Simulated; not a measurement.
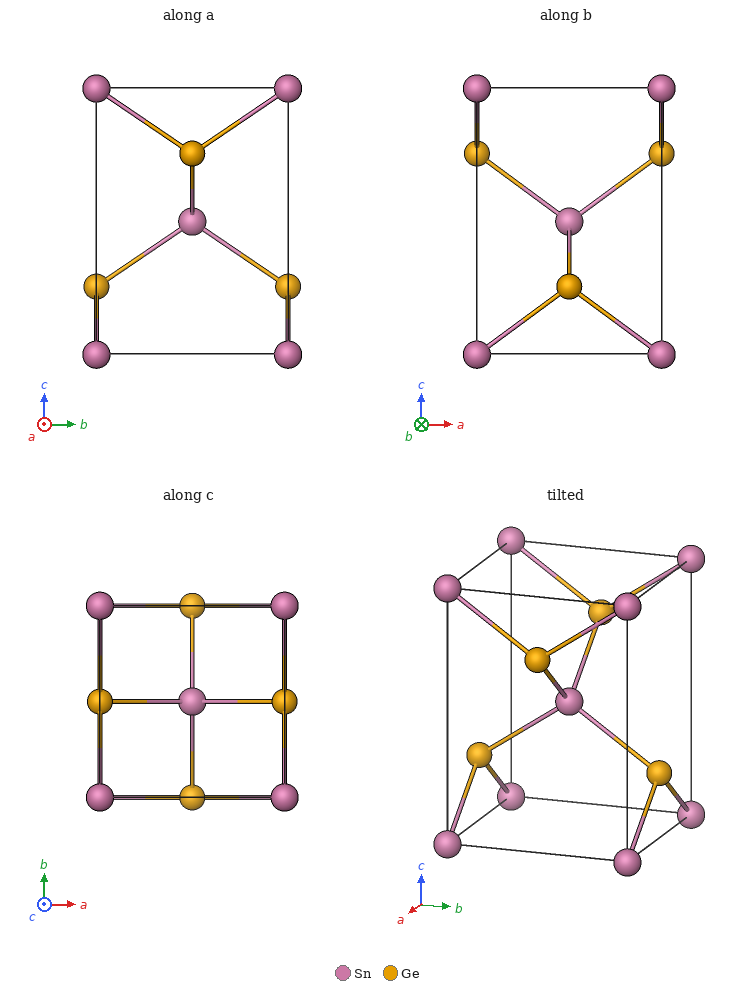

The figure gives a ball-and-stick picture of the atoms, viewed along the a axis, along the b axis, along the c axis and slightly off an axis. The edges of the conventional unit cell are marked.

Lattice parameters: a = 4.255 Å, b = 4.416 Å, c = 6.131 Å, α = 90.00°, β = 90.00°, γ = 90.00°.

### Transcribe the picture into a table of Wyckoff sites, with free fractional coordinates to two decimals.

Space group Imm2 (No. 44).
```json
{"atom": "Sn", "site": "2a", "x": "0.50", "y": "0.50", "z": "0.50"}
{"atom": "Ge", "site": "2b", "x": "0.00", "y": "0.50", "z": "0.75"}
```

Its origin is a structure type filled with these elements by a generator (whether the compound takes this form wasn't checked). The cell was then strained or its atoms displaced on purpose. It was the input of a calculation with the program.

Run time: the r2SCAN single point behind this (2 atoms in its input) took 6.7 s of wall time on 4 threads (processor not recorded). The program was a development build.
